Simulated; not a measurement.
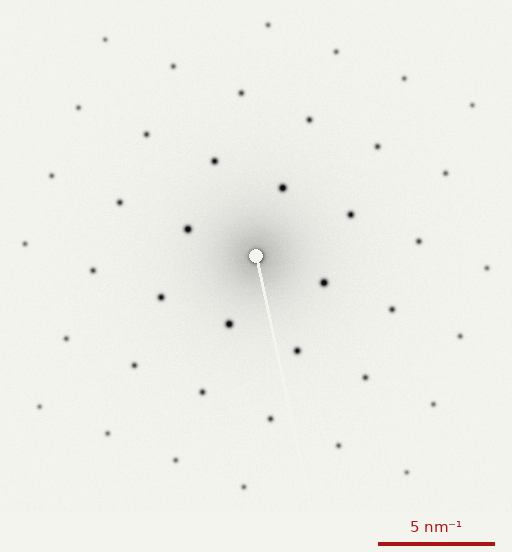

Simulated selected-area electron diffraction pattern (200 kV, kinematic approximation, thin crystal, B = 0.5 Å² for all atoms).

Phase: Ba, space group I4/mmm (No. 139), a = 4.48 Å, c = 6.66 Å. Structure: the geometry relaxed with DFT r2SCAN, scalar-relativistic, plane waves, PAW; the starting structure was generated, so it need not be a known form of this composition.

| atom | site | symmetry | x | y | z |
| --- | --- | --- | --- | --- | --- |
| Ba | 2a | 4/mmm | 0.0000 | 0.0000 | 0.0000 |

Determine the zone axis from the geometry of the pattern.

Answer. The spots form a square net with both shortest vectors at d = 3.17 Å, 90.0° apart. They index as 1 -1 0 and 1 1 0, so the zone axis is [001].

Which reflections of this zone are missing, and why?

Answer. The lattice centring (I) removes all reflections that break h + k + l = 2n.

List the strongest reflections.

Answer. Strongest reflections with d > 0.97 Å, one of each family (|F|² from tabulated Gaussian fits of the electron scattering factors, times a small damping for the curvature of the Ewald sphere):

```json
{"hkl": "1 1 0", "d (Å)": "3.171", "I (strongest = 100)": "100"}
{"hkl": "2 0 0", "d (Å)": "2.242", "I (strongest = 100)": "54"}
{"hkl": "2 2 0", "d (Å)": "1.585", "I (strongest = 100)": "26"}
{"hkl": "3 1 0", "d (Å)": "1.418", "I (strongest = 100)": "19"}
{"hkl": "4 0 0", "d (Å)": "1.121", "I (strongest = 100)": "10"}
{"hkl": "3 3 0", "d (Å)": "1.057", "I (strongest = 100)": "8"}
```

Run time: the r2SCAN cell relaxation behind this took 3 min of wall time on one thread (processor not recorded). The program was a development build.
